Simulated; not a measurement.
Ga2O3

The calculation's input:

```
crystal:
  lattice:
    - [1.5932818, 0.9198817, 6.0456244]
    - [-1.5932818, 0.9198817, 6.0456244]
    - [0.0, -1.8397633, 6.0456244]
  atoms:
    - { symbol: Ga, position: [0.217827, 0.217827, 0.217827] }
    - { symbol: Ga, position: [0.717777, 0.717777, 0.717777] }
    - { symbol: O, position: [0.381899, 0.381899, 0.381899] }
    - { symbol: O, position: [0.603523, 0.603523, 0.603523] }
    - { symbol: O, position: [0.829153, 0.829153, 0.829153] }
basis:
  ecutwfc: 420
kpoints:
  mp_grid: { grid: [12, 12, 12] }
hamiltonian:
  xc: pbe
scf:
  occupations: { method: gaussian, width: 0.02 }
output:
  forces: true
  stress: true
  eigenvalues: true
  write_density: true
  write_potential: true
  elf: true
  volumetric_format: npy
relax:
  adjacent_minimum: "off"
  f_tol: 0.01
  max_steps: 80
  cell: { stress_tol: 0.05 }
```

Launched as:

```sh
dft run input.yaml --threads 1 --pin off --max-ram 3072MiB --backend cpu --events-out ev --progress --plain --runs-dir out
```

Below, planes, directions and counts refer to the conventional cell (a = 3.19 Å, b = 3.19 Å, c = 18.14 Å, α = 90.00°, β = 90.00°, γ = 120.00°).

The fields are those of the relaxed geometry.

Space group R3m; a structure generated by program, which may or may not match a known phase.

Theory: DFT PBE, scalar-relativistic, plane waves, PAW.

Q: What can the converged valence pseudo-density and electron localisation function tell about the bonding?

A: Ga–O (1.84 Å): ρ is about 0.82 e/Å³ halfway; the ELF peaks at about 0.80 in the valence shell of O, 0.6 Å from its nucleus, and is about 0.40 at the midpoint.
Ga–O (2.02 Å): ρ at the midpoint is about 0.58 e/Å³; the ELF peaks at about 0.85 in the valence shell of O, 0.6 Å from its nucleus, and is about 0.30 at the midpoint.
Ga–O (2.07 Å): ρ is about 0.52 e/Å³ halfway; the ELF peaks at about 0.85 in the valence shell of O, 0.6 Å from its nucleus, and is about 0.30 at the midpoint.

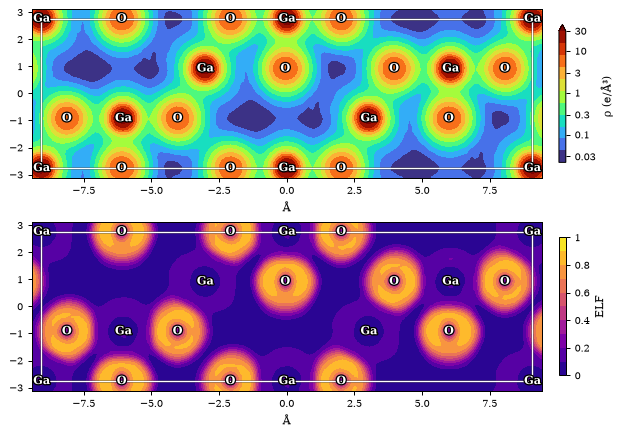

Computed valence pseudo-density and electron localisation function on the (110) plane of the conventional cell, in this order. 

The PBE cell relaxation behind this (5 atoms in its input) took 35 s on one thread of Intel Xeon 6975P-C (Granite Rapids), with a peak memory of 0.58 GiB. The host was shared, and the program was a development build.
